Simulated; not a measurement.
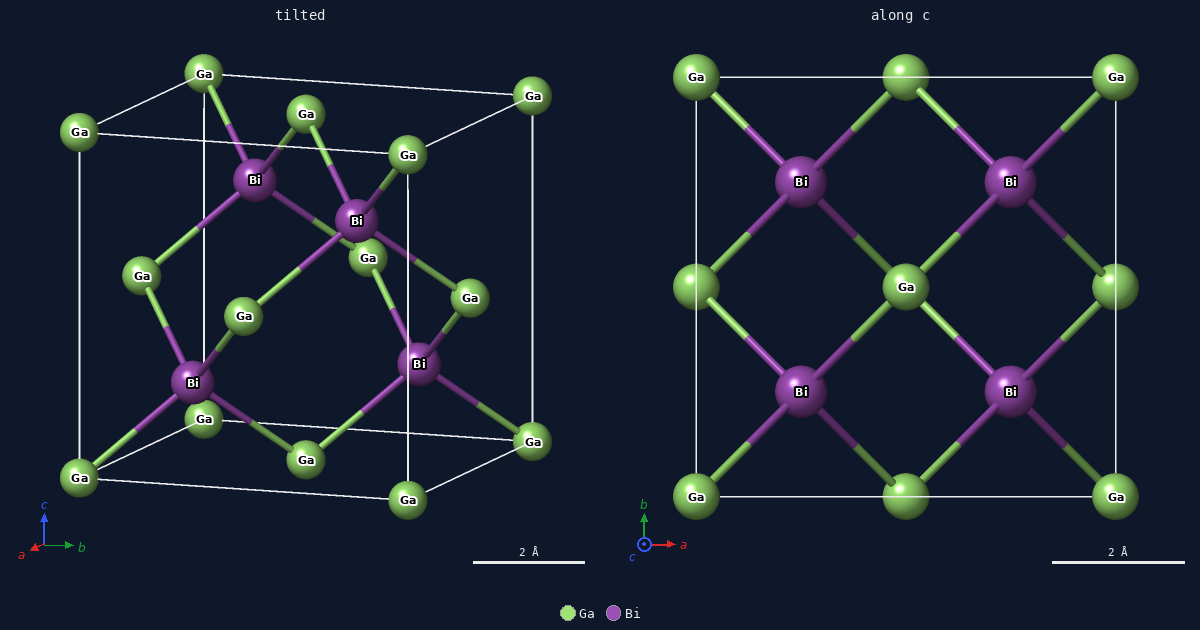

The image is a ball-and-stick drawing of a crystal, viewed slightly off an axis and along the c axis. One conventional unit cell is framed, with atoms on its boundary repeated.

GaBi, zinc blende (sphalerite type), space group F-43m (No. 216), a = 6.358 Å, b = 6.358 Å, c = 6.358 Å, α = 90.00°, β = 90.00°, γ = 90.00°. The structure comes from a structure type filled with these elements by a generator (whether the compound takes this form wasn't checked). Earlier steps of the study, as a rule a relaxation of our own, may have changed the cell and positions, so they can lie some per cent off the listed ones. It went into a calculation with the program.

This one geometry was computed with an electronic-structure code (DFT, plane waves, PAW) at four levels of theory: PBE with spin-orbit coupling, LDA, PBE and r2SCAN. It was relaxed beforehand with r2SCAN.

### Which level gives the highest pressure at this volume, and what does that say about its equilibrium volume?

Highest: PBE with spin-orbit coupling (2.4 GPa), which points to the largest equilibrium volume. Lowest, with the smallest volume: LDA (-1.8 GPa). Levels within 0.5 GPa of each other can't be told apart.

### How does the band gap change with the level of theory?

All levels give a metal.

### Collect the results in a table.

| level | cutoff (eV) | k-mesh of the run's cell | gap (eV) | pressure (GPa) |
| --- | --- | --- | --- | --- |
| PBE with spin-orbit coupling | 420 | 8×8×8 | metal | 2.4 |
| LDA | 420 | 8×8×8 | metal | -1.8 |
| PBE | 420 | 8×8×8 | metal | 1.8 |
| r2SCAN | 500 | 8×8×8 | metal | -0.1 |

Gaps are taken on the k-mesh or band path of each run.

Cost: 4 timed runs behind this (inputs of 2 atoms) took 2.7 to 14 s of wall time each, on 2 threads of Arm Neoverse V1. For example: LDA single point, 2.7 s; PBE band structure, 4.2 s; r2SCAN single point, 7.2 s. Launch command: `dft run input.yaml --threads 2 --pin off --max-ram 2211MiB --backend cpu --events-out ev --progress --plain --runs-dir out`. This isn't a like-for-like benchmark. The hosts were shared, and the program was a development build.
